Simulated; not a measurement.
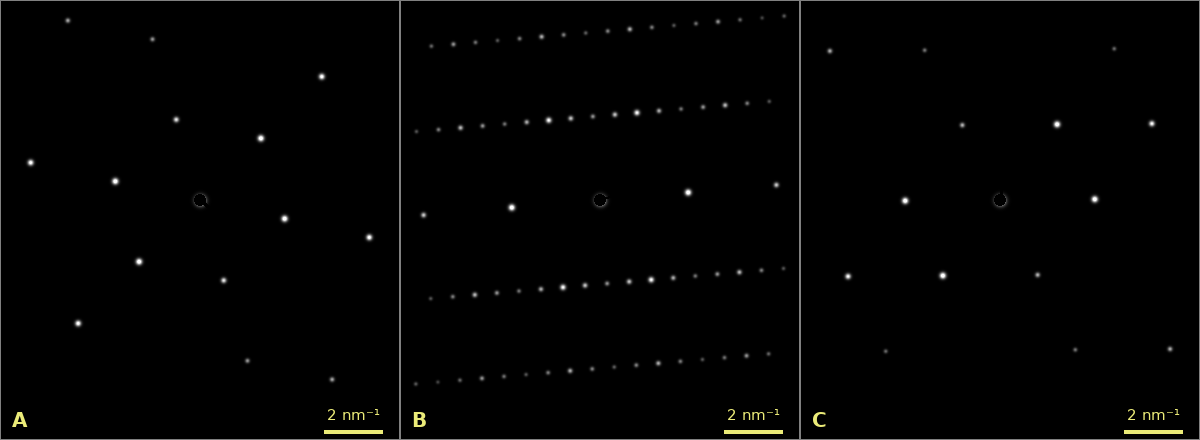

Simulated selected-area electron diffraction patterns (200 kV, kinematic approximation, thin crystal, B = 0.5 Å² for all atoms).

All three come from Ca, space group P6_3/mmc (No. 194), a = 3.94 Å, c = 12.91 Å (hexagonal axes). Structure: the input geometry of an electronic-structure calculation (not necessarily at equilibrium); the starting structure was generated, so it need not be a known form of this composition.

Q: Assign the zone axes [100], [101], [201] to A, B and C.

A: A is [101]: centred rectangular net of 0 1 0 at d = 3.41 Å and 1 0 -1 at d = 3.30 Å, at 61.1°. B is [100]: rectangular net of 0 0 1 (itself extinct) at d = 12.91 Å and 0 1 0 at d = 3.41 Å, at 90.0°. C is [201]: centred rectangular net of 0 1 0 at d = 3.41 Å and 1 0 -2 at d = 3.01 Å, at 63.8°.

The run behind this (4 atoms in its input) took 32 s of wall time on one thread of Intel Xeon Platinum 8259CL (Skylake/Cascade Lake). The host was shared with other jobs. The program was a development build.
